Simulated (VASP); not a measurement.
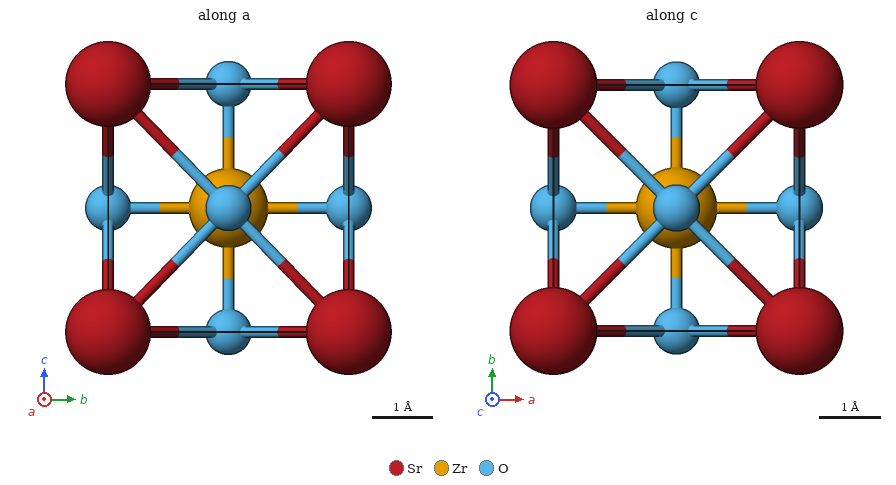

The image is a ball-and-stick drawing of a crystal, viewed along the a axis and along the c axis. The edges of the conventional unit cell are marked.

SrZrO₃, space group P4/mmm (No. 123), a = 4.06 Å, b = 4.06 Å, c = 4.19 Å, α = 90.00°, β = 90.00°, γ = 90.00°.

Results below were computed with DFT, r2SCAN, plane waves, PAW (VASP); the settings were a cutoff energy of 520 eV, k-point mesh 6×6×6, Gaussian smearing of 0.01 eV.

How large a gap does the method give, if there is one?

An insulator at this level, with a gap of 3.88 eV, indirect; the smallest direct gap is 4.15 eV.

What is the pressure at this volume?

The computed pressure is 6.1 GPa (compressed: it would expand). The stress isn't hydrostatic: its largest component is 9.0 GPa in size.

The initial geometry was a structure type filled with these elements by a generator (whether the compound takes this form wasn't checked). The cell was then strained or its atoms displaced on purpose. VASP was used for an electronic-structure calculation on it.

At this level of theory the run's own cell isn't at rest (compressed, at 6 GPa), so its distances can differ from those at equilibrium, the more so the softer the solid.

Timing: the r2SCAN single point behind this (5 atoms in its input) took 3.2 min of wall time on one MPI rank of Intel Xeon Platinum 8488C. Launch command: `mpirun -np 1 vasp_std`. The host was shared, so the time is rough.
